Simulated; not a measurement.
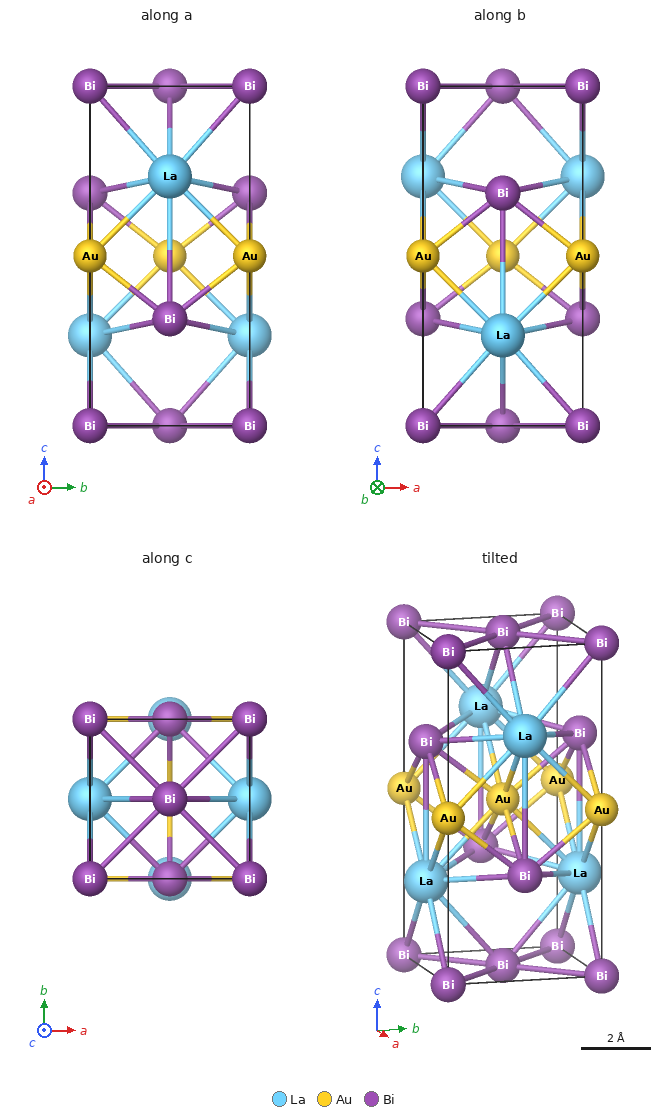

Drawn in the ball-and-stick manner and seen along the a axis, along the b axis, along the c axis and slightly off an axis. The parallelepiped is the conventional unit cell.

Lattice parameters: a = 4.663 Å, b = 4.663 Å, c = 9.917 Å, α = 90.00°, β = 90.00°, γ = 90.00°. Put a along x and b in the xy plane.

**Set out the cell and atoms as a POSCAR file, with free fractional coordinates to two decimals.**

```
La Au Bi
1.0
     4.663    0.000    0.000
     0.000    4.663    0.000
     0.000    0.000    9.917
La Au Bi
2 2 4
Direct
  0.50 0.00 0.27
  0.00 0.50 0.73
  0.00 0.00 0.50
  0.50 0.50 0.50
  0.00 0.00 0.00
  0.50 0.50 0.00
  0.50 0.00 0.69
  0.00 0.50 0.31
```

The structure was taken from a structure type filled with these elements by a generator (whether the compound takes this form wasn't checked). Earlier steps of the study, as a rule a relaxation of our own, may have changed the cell and positions, so they can lie some per cent off the listed ones. It was the input of a calculation with the program.

Time and hardware: the PBEsol single point behind this (32 atoms in its input) needed 4.8 s of wall time on 8 threads of Arm Neoverse V2, with a peak memory of 1.6 GiB. The host was shared with other jobs. The program was a development build.
